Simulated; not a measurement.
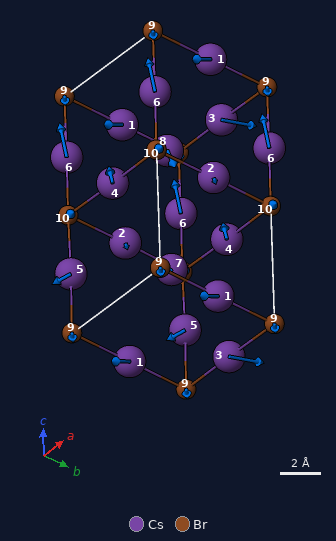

This is a relaxation of crystalline Cs$_{4}$Br (a generated structure, set up in P1) (coarse preliminary run). The starting structure is drawn; blue arrows show the displacements (the part carried along by the change of the cell is left out), magnified 30 times.

A ball-and-stick model of the cell of the calculation, reduced to other axes, seen from a free direction. Lengths and directions refer to the drawn axes.

The calculation used an electronic-structure code, DFT PBE, scalar-relativistic, plane waves, PAW. (plane-wave cutoff 420 eV; k-point mesh 4 × 4 × 2; occupations gaussian; smearing width 0.2 eV; no spin polarisation; cell and atoms relaxed; force threshold 0.025 eV/Å; at most 60 steps)

Q: Which element moves most?

A: Caesium: up to 0.076 Å, against 0.028 Å for bromine.

Q: What did the optimiser do to the structure, and how much energy did it gain?

A: The energy falls by 34.0 meV per cell of the calculation in 2 accepted moves (3 points after the start). The largest force component goes from 0.062 to 0.0057 eV/Å. Pressure: 0.09 GPa at the start and 0.01 GPa at the end. At 1 point the geometry stayed and the basis and grid were re-selected for the new cell (energy shift of 0.1 meV per cell of the calculation at most each time). The largest move relative to the cell is that of Cs3, 0.076 Å roughly along +b. Largest moves by element: Cs 0.076 Å, Br 0.028 Å. Cell: a 7.513 → 7.557 Å (+0.6 %), b 7.539 → 7.564 Å (+0.3 %), c 14.941 → 15.079 Å (+0.9 %), α 91.9° → 90.6°, β 92.4° → 90.7°, γ 92.2° → 90.6°. Volume +2.0 %. Among the contacts that change: Cs6–Br10 3.651 → 3.761 Å, Cs1–Br9 3.695 → 3.774 Å, Cs1–Br9 (another image) 3.845 → 3.790 Å, Cs4–Br10 3.720 → 3.774 Å. Among the angles between lasting bonds that change: Cs4–Br10–Cs5 85.6° → 89.0°, Cs1–Br9–Cs3 93.7° → 90.9°. The space group, which depends on the tolerance, stays P1 (No. 1).

Timing: the PBE cell relaxation behind this (10 atoms in its input) took 3.3 min on one thread of Intel Xeon 6975P-C (Granite Rapids), with a peak memory of 1.1 GiB. The command was `dft run input.yaml --threads 1 --pin off --max-ram 3072MiB --backend cpu --events-out ev --progress --plain --runs-dir out`. The host was shared, and the program was a development build.
